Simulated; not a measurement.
Geometry relaxation, with input and output: Ta

The run: geometry relaxation of Ta (R-3m, 9 atoms in the cell). Method and program: DFT r2SCAN, scalar-relativistic, plane waves, PAW.

The structure was built on a prototype by a generator; it need not be a known phase. The run did not end well. It belongs to a series of runs on one base structure; here: stacking ABABCBCAC. Figures and captions count atoms from 1; the log counts them from 0 in places.

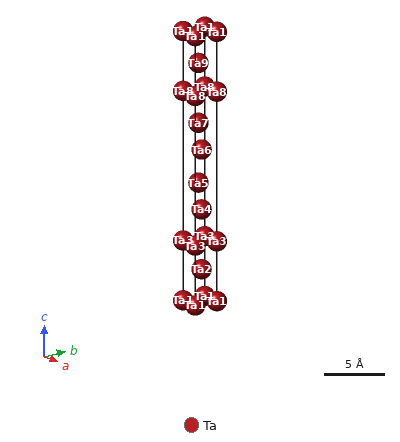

*The structure as given in the input (spheres-only view of the cell of the calculation, seen slightly off an axis; atoms are numbered from 1 in the order of the input).*

**Outcome**

| quantity | value |
| --- | --- |
| outcome | stopped at the time limit |
| space group (tolerance 0.01 Å) | R-3m (166) |
| final cell | a = 2.920 Å, b = 2.920 Å, c = 22.664 Å, α = 90.00°, β = 90.00°, γ = 120.00° |
| hardware | 1 thread of AMD EPYC (Zen 3), 189 GiB of memory available, shared host |
| wall time | 11 min |
| peak memory | 1.4 GiB |

**Diagnosis**

The run was cut off by its time limit, so the output is incomplete.

**Input**
```yaml
crystal:
  lattice:
    - [2.8870494022, 0.0, 0.0]
    - [-1.4435247011, 2.5002581243, 0.0]
    - [0.0, 0.0, 23.0432301842]
  atoms:
    - { symbol: Ta, position: [0.0, 0.0, 0.0] }
    - { symbol: Ta, position: [0.3333333333, 0.6666666667, 0.1111111111] }
    - { symbol: Ta, position: [0.0, 0.0, 0.2222222222] }
    - { symbol: Ta, position: [0.3333333333, 0.6666666667, 0.3333333333] }
    - { symbol: Ta, position: [0.6666666667, 0.3333333333, 0.4444444444] }
    - { symbol: Ta, position: [0.3333333333, 0.6666666667, 0.5555555556] }
    - { symbol: Ta, position: [0.6666666667, 0.3333333333, 0.6666666667] }
    - { symbol: Ta, position: [0.0, 0.0, 0.7777777778] }
    - { symbol: Ta, position: [0.6666666667, 0.3333333333, 0.8888888889] }
basis:
  ecutwfc: 500
kpoints:
  mp_grid: { grid: [18, 18, 3] }
hamiltonian:
  xc: r2scan
scf:
  occupations: { method: gaussian, width: 0.1 }
output:
  forces: true
  stress: true
  eigenvalues: true
  populations: true
relax:
  adjacent_minimum: "off"
  f_tol: 0.01
  max_steps: 45
  cell: { stress_tol: 0.05 }
```

Launched with:
```bash
dft run input.yaml --threads 1 --pin off --max-ram 2560MiB --backend cpu --events-out ev --progress --plain --runs-dir out
```

**The program's output**
```
Engine: dft, x86_64-unknown-linux-gnu
Pseudopotentials: kind: paw
Pseudopotential: Ta, paw, valence charge 13, recommended cutoff 500 eV (meta_gga), Ta.paw
Functional definition: r2SCAN
  parameter k0 = 0.174
  parameter k1 = 0.065
  parameter a1 = 4.9479
  exchange = r2scan_x(k0 = k0, k1 = k1, a1 = a1)
  correlation = r2scan_c
Crystal: 9 atoms, lattice volume = 166.335 Å³
Basis set: ecut = 500 eV, 4177 PW (Γ), exchange–correlation on 96×96×720 points (64 copies of the dense FFT grid, shifted against one another)
Bands: 71, of which v1, the nominal top of the filled ones, is band 59 counted from 1 (58 counted from 0)
Symmetry: 36 space group operations
Space group: R-3m (ITA 166), of the structure as read, at distance tolerance 5.5e-5 Å
k-points: 101 of 972
Non-local potential: Ta, projectors of the file, l = 0: 3, l = 1: 2, l = 2: 2, l = 3: 1
PAW form: soft (Blöchl's): semilocal exchange-correlation on the pseudo side does not see the compensation charge
PAW frozen core: Ta, regenerated for the run's functional (the file was generated under x = pbe(κ = 0.804, μ = 0.2195149727645171), c = pbe(β = 0.06672455060314922))
PAW one-centre angular grid: Ta, 590 points (default); XC on 160 Gauss nodes
Initial density: superposition of atomic densities (neutral atoms: chi_scale 0, normalization atom), corrected by the library's trained network
Initial wavefunctions: pseudopotential atomic-orbital guess
Functional: x = r2scan, c = r2scan; τ floored in thin density (d = 2e-4 eV/Å³)
SCF iter   1: F=—  HF=-89496.153054 eV  |F-HF|=—  |Δ(HF+E_count)|=         —  Δρ=8.13e-3  dr2=4.90e-2  dr2_τ=1.44e-1  ethr=1.77e-3  ⟨swp⟩=6.0  Hψ=28686  notcnv=0
preconditioner: auto → Kerker (q_TF=auto, 2.573 Å⁻¹)  [metal: Δε(μ)=0.002 eV  Ē_g=4.085 eV  σ=0.100 eV  W_gap=0.01  n_scr=48 (ndim 8)  ℏωp=19.3 eV  f_vac=0.000  D(μ)=10.42/eV (n_scr^D=126)]
SCF iter   2: F=—  HF=-89496.303402 eV  |F-HF|=—  |Δ(HF+E_count)|=   1.50e-1  Δρ=5.25e-3  dr2=2.01e-2  dr2_τ=2.60e-3  ethr=4.19e-5  ⟨swp⟩=3.0  Hψ=15061  notcnv=0  defer=6
SCF iter   3: F=—  HF=-89496.312591 eV  |F-HF|=—  |Δ(HF+E_count)|=   9.19e-3  Δρ=6.80e-4  dr2=1.89e-3  dr2_τ=2.62e-4  ethr=1.71e-5  ⟨swp⟩=2.0  Hψ=9090  notcnv=0  defer=6
SCF iter   4: F=—  HF=-89496.312621 eV  |F-HF|=—  |Δ(HF+E_count)|=   2.94e-5  Δρ=3.17e-4  dr2=1.66e-4  dr2_τ=2.04e-5  ethr=1.61e-6  ⟨swp⟩=2.0  Hψ=8077  notcnv=0  defer=6
SCF iter   5: F=—  HF=-89496.314458 eV  |F-HF|=—  |Δ(HF+E_count)|=   1.84e-3  Δρ=9.90e-5  dr2=1.14e-5  dr2_τ=1.52e-6  ethr=1.42e-7  ⟨swp⟩=2.2  Hψ=8354  notcnv=1  defer=6
SCF iter   6: F=—  HF=-89496.314213 eV  |F-HF|=—  |Δ(HF+E_count)|=   2.45e-4  Δρ=2.18e-5  dr2=6.96e-7  dr2_τ=8.33e-8  ethr=9.77e-9  ⟨swp⟩=2.0  Hψ=9122  notcnv=0  defer=6
SCF iter   7: F=-89496.314213 eV  HF=-89496.314213 eV  |F-HF|=8.44e-10  |Δ(HF+E_count)|=   1.89e-7  Δρ=4.32e-6  dr2=2.75e-8  dr2_τ=1.84e-9  ethr=8.55e-11  ⟨swp⟩=11.0  Hψ=30858  notcnv=0
SCF 1 converged in 7 iterations: F = -89496.314213 eV  dr2 = 2.75e-8
  greatest PAW one-centre occupation: 0.998 electrons in one spin orbital (limit 2), on the Ta atom at site 8 (counted from 0), in its partial waves of l = 0
relax step   1: F+E_penalty+E_count = -89496.31421311 eV  Δ(F+E_penalty+E_count) = +0.000e0 eV  max|allowed force component| = 9.355e-4 eV/Å  Δτ_max = 0.0000 Å  P = +0.538 GPa  Ω = 166.335 Å³  (7 SCF iters, dr2 threshold 1.00e-7 eV, accepted)
Crystal: 9 atoms, lattice volume = 167.310 Å³
Basis set: ecut = 500 eV, 4283 PW (Γ), exchange–correlation on 96×96×720 points (64 copies of the dense FFT grid, shifted against one another)
Initial density: handed on by an earlier stage of this run
Initial wavefunctions: those handed on with the density
iter 1 solved again at ethr=3.86e-5 eV; its pass at ethr=3.10e-3 eV (dr2=4.52e-2 eV) is discarded
SCF iter   1: F=—  HF=-89496.264025 eV  |F-HF|=—  |Δ(HF+E_count)|=         —  Δρ=4.89e-3  dr2=4.62e-2  dr2_τ=7.20e-2  ethr=3.86e-5  ⟨swp⟩=1.5  Hψ=36592  notcnv=0
preconditioner: auto → Kerker (q_TF=auto, 2.570 Å⁻¹)  [metal: Δε(μ)=0.003 eV  Ē_g=4.053 eV  σ=0.100 eV  W_gap=0.02  n_scr=48 (ndim 8)  ℏωp=19.3 eV  f_vac=0.000  D(μ)=11.28/eV (n_scr^D=126)]
SCF iter   2: F=—  HF=-89496.316215 eV  |F-HF|=—  |Δ(HF+E_count)|=   5.22e-2  Δρ=2.11e-3  dr2=7.32e-3  dr2_τ=6.22e-4  ethr=3.86e-5  ⟨swp⟩=2.8  Hψ=12999  notcnv=0
SCF iter   3: F=—  HF=-89496.316501 eV  |F-HF|=—  |Δ(HF+E_count)|=   2.86e-4  Δρ=9.53e-4  dr2=2.02e-3  dr2_τ=1.09e-4  ethr=6.26e-6  ⟨swp⟩=1.9  Hψ=8300  notcnv=0
SCF iter   4: F=—  HF=-89496.316375 eV  |F-HF|=—  |Δ(HF+E_count)|=   1.27e-4  Δρ=3.34e-4  dr2=2.39e-4  dr2_τ=1.39e-5  ethr=1.73e-6  ⟨swp⟩=1.9  Hψ=7745  notcnv=0
SCF iter   5: F=—  HF=-89496.316141 eV  |F-HF|=—  |Δ(HF+E_count)|=   2.33e-4  Δρ=7.71e-5  dr2=9.38e-6  dr2_τ=4.39e-7  ethr=2.04e-7  ⟨swp⟩=2.0  Hψ=9364  notcnv=0
SCF iter   6: F=-89496.316144 eV  HF=-89496.316144 eV  |F-HF|=1.33e-7  |Δ(HF+E_count)|=   2.56e-6  Δρ=1.54e-5  dr2=4.83e-7  dr2_τ=2.28e-8  ethr=7.69e-10  ⟨swp⟩=6.4  Hψ=35578  notcnv=0
the search or the solves at the SCF's close seem to have found levels that the self-consistency loop had missed (the run counts 6). By its estimate they hold under 1e-12 electrons; where the run keeps them, the occupations were computed again with them
SCF 2 converged in 6 iterations: F = -89496.316144 eV  dr2 = 4.83e-7
relax step   2: F+E_penalty+E_count = -89496.31614389 eV  Δ(F+E_penalty+E_count) = -1.931e-3 eV  max|allowed force component| = 3.380e-2 eV/Å  Δτ_max = 0.0004 Å  P = -0.594 GPa  Ω = 167.310 Å³  energy of the carried Pulay correction = -2.853e-4 eV  (6 SCF iters, dr2 threshold 9.00e-7 eV, accepted)
Crystal: 9 atoms, lattice volume = 166.718 Å³
Basis set: ecut = 500 eV, 4187 PW (Γ), exchange–correlation on 96×96×720 points (64 copies of the dense FFT grid, shifted against one another)
iter 1 solved again at ethr=9.96e-6 eV; its pass at ethr=3.10e-3 eV (dr2=1.17e-2 eV) is discarded
SCF iter   1: F=—  HF=-89496.314167 eV  |F-HF|=—  |Δ(HF+E_count)|=         —  Δρ=2.12e-3  dr2=1.17e-2  dr2_τ=1.73e-2  ethr=9.96e-6  ⟨swp⟩=1.9  Hψ=32488  notcnv=0
preconditioner: auto → Kerker (q_TF=auto, 2.572 Å⁻¹)  [metal: Δε(μ)=0.002 eV  Ē_g=4.072 eV  σ=0.100 eV  W_gap=0.01  n_scr=48 (ndim 8)  ℏωp=19.3 eV  f_vac=0.000  D(μ)=10.95/eV (n_scr^D=126)]
SCF iter   2: F=—  HF=-89496.326091 eV  |F-HF|=—  |Δ(HF+E_count)|=   1.19e-2  Δρ=9.23e-4  dr2=1.33e-3  dr2_τ=1.50e-4  ethr=9.96e-6  ⟨swp⟩=3.0  Hψ=12983  notcnv=0
SCF iter   3: F=—  HF=-89496.326156 eV  |F-HF|=—  |Δ(HF+E_count)|=   6.48e-5  Δρ=4.41e-4  dr2=5.01e-4  dr2_τ=2.65e-5  ethr=1.13e-6  ⟨swp⟩=2.0  Hψ=8423  notcnv=0
SCF iter   4: F=—  HF=-89496.325931 eV  |F-HF|=—  |Δ(HF+E_count)|=   2.25e-4  Δρ=1.24e-4  dr2=3.26e-5  dr2_τ=2.12e-6  ethr=4.28e-7  ⟨swp⟩=2.0  Hψ=7925  notcnv=0
SCF iter   5: F=—  HF=-89496.325927 eV  |F-HF|=—  |Δ(HF+E_count)|=   3.52e-6  Δρ=3.13e-5  dr2=1.09e-6  dr2_τ=6.54e-8  ethr=2.79e-8  ⟨swp⟩=2.1  Hψ=9798  notcnv=0
```

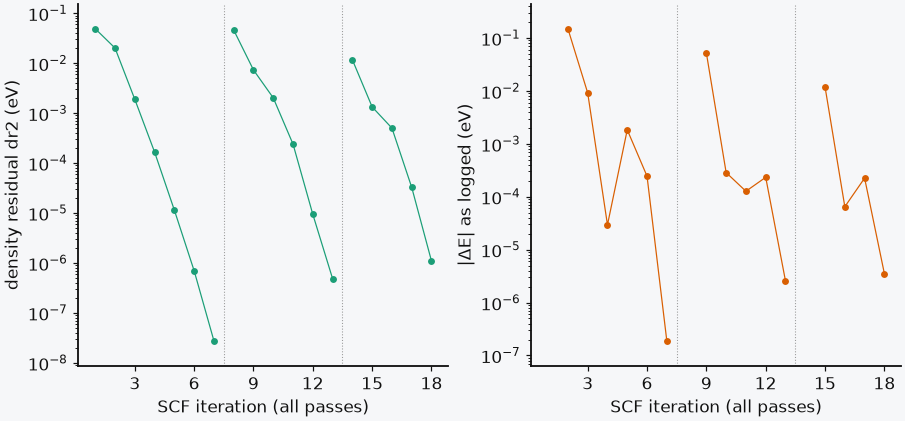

*Convergence of the self-consistent field: density residual dr2 and size of the energy change against the SCF iteration. Dotted lines part the SCF passes that the log prints in full.*

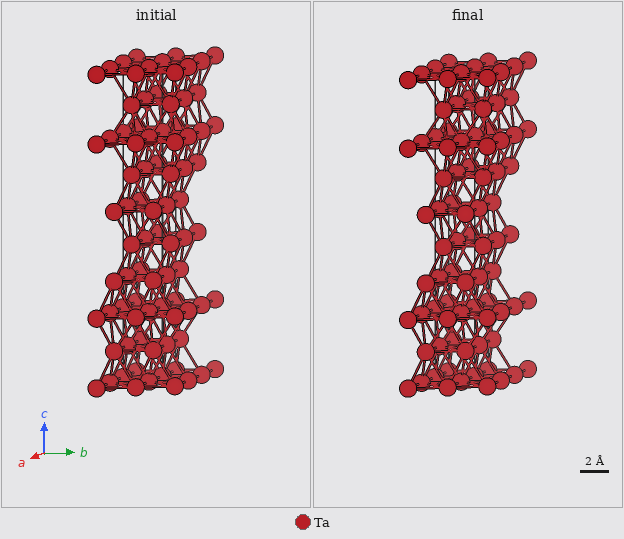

*Before (left) and after (right) the relaxation, at one scale (ball-and-stick view of the cell of the calculation, set on other vectors, repeated 3 × 2 × 1, seen slightly off an axis).*

The run was cut off at its time limit before it had confirmed the relaxation, so the last structure need not be the relaxed one. After 1 geometry step the energy has fallen by 0.2 meV per atom. The largest force component goes from 0.00093 to 0.034 eV/Å. Pressure: 0.54 GPa at the start and −0.59 GPa at the end. The atoms keep their places relative to the cell (all moves are under 0.005 Å). Cell: a = b 2.887 → 2.920 Å (+1.1 %), c 23.043 → 22.664 Å (−1.6 %). Volume +0.6 %. Among the contacts that change: Ta1–Ta1 2.887 → 2.920 Å, Ta1–Ta2 3.055 → 3.030 Å. The space group stays R-3m (No. 166). (Atoms are counted from 1 in the order of the input.)

**Trajectory as extended XYZ (Å, eV, eV/Å), 2 frames, from step=1 to step=2**
```
9
Lattice="2.8870 0.0000 0.0000 -1.4435 2.5003 0.0000 0.0000 0.0000 23.0432" Properties=species:S:1:pos:R:3:forces:R:3 step=1 energy=-89496.31421 pressure_GPa=0.54
Ta    0.0000    0.0000    0.0000    0.0000   0.0000   0.0000
Ta    0.0000    1.6668    2.5604    0.0000   0.0000  -0.0009
Ta    0.0000    0.0000    5.1207    0.0000   0.0000   0.0009
Ta    0.0000    1.6668    7.6811    0.0000   0.0000   0.0000
Ta    1.4435    0.8334   10.2414    0.0000   0.0000  -0.0009
Ta    0.0000    1.6668   12.8018    0.0000   0.0000   0.0009
Ta    1.4435    0.8334   15.3622    0.0000   0.0000   0.0000
Ta    0.0000    0.0000   17.9225    0.0000   0.0000  -0.0009
Ta    1.4435    0.8334   20.4829    0.0000   0.0000   0.0009
9
Lattice="2.9196 0.0000 0.0000 -1.4598 2.5285 0.0000 0.0000 0.0000 22.6640" Properties=species:S:1:pos:R:3:forces:R:3 step=2 energy=-89496.31614 pressure_GPa=-0.59
Ta    0.0000    0.0000    0.0000    0.0000   0.0000   0.0000
Ta    0.0000    1.6856    2.5178    0.0000   0.0000   0.0338
Ta    0.0000    0.0000    5.0368    0.0000   0.0000  -0.0338
Ta    0.0000    1.6856    7.5547    0.0000   0.0000   0.0000
Ta    1.4598    0.8428   10.0725    0.0000   0.0000   0.0338
Ta    0.0000    1.6856   12.5915    0.0000   0.0000  -0.0338
Ta    1.4598    0.8428   15.1093    0.0000   0.0000   0.0000
Ta    0.0000    0.0000   17.6272    0.0000   0.0000   0.0338
Ta    1.4598    0.8428   20.1461    0.0000   0.0000  -0.0338
```
